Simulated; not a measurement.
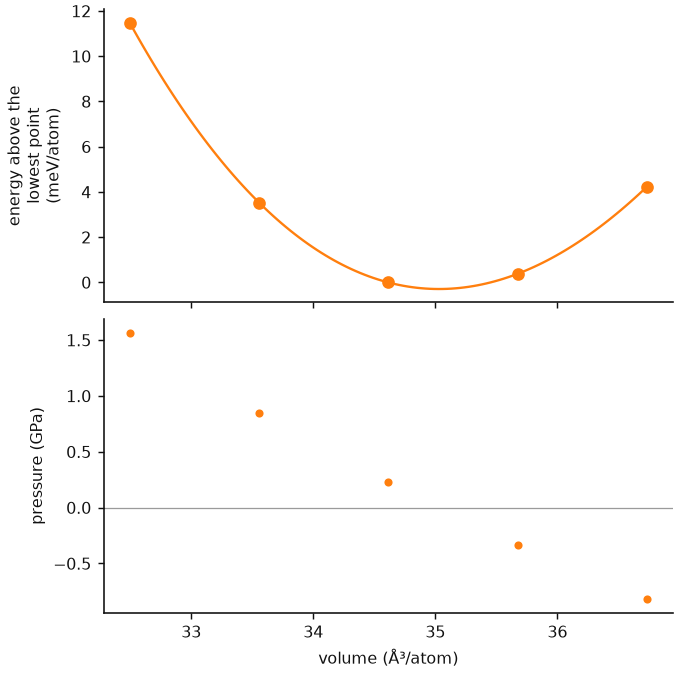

The figure shows the energy above the lowest point and pressure against volume for Tm, space group Fm-3m (No. 225) (one of a set of cubic test structures, which need not be the stable phase).

How it was computed, with a development build: equation of state of a cubic crystal from periodic Kohn-Sham density functional theory without spin, third-order Birch-Murnaghan fit to the free energies; pressure of the converged LAPW basis. Level: r2SCAN.

```json
{"setting": "structure type", "value": "fcc"}
{"setting": "atoms in cell", "value": "1"}
{"setting": "space group number", "value": "225"}
{"setting": "lattice centring", "value": "face-centred primitive"}
{"setting": "k mesh", "value": "11×11×11"}
{"setting": "occupation method", "value": "Fermi–Dirac"}
{"setting": "occupation width", "value": "0.1 eV"}
{"setting": "datasets", "value": "all-electron LAPW"}
{"setting": "density tolerance", "value": "1e-09 eV"}
{"setting": "bands", "value": "21"}
{"setting": "nucleus", "value": "point"}
{"setting": "search for lower states", "value": "default"}
```

Tabulate the plotted points.

| volume (Å³/atom) | energy above the lowest point (meV/atom) | pressure (GPa) |
| --- | --- | --- |
| 32.50 | 11.5 | 1.565 |
| 33.56 | 3.5 | 0.850 |
| 34.62 | 0.0 | 0.230 |
| 35.67 | 0.4 | −0.330 |
| 36.73 | 4.2 | −0.820 |

Note: cubic model structure, not the ambient form; modest k-mesh, values are not fully converged in k; open f shell treated without spin; open f shell, state may not be the lowest.
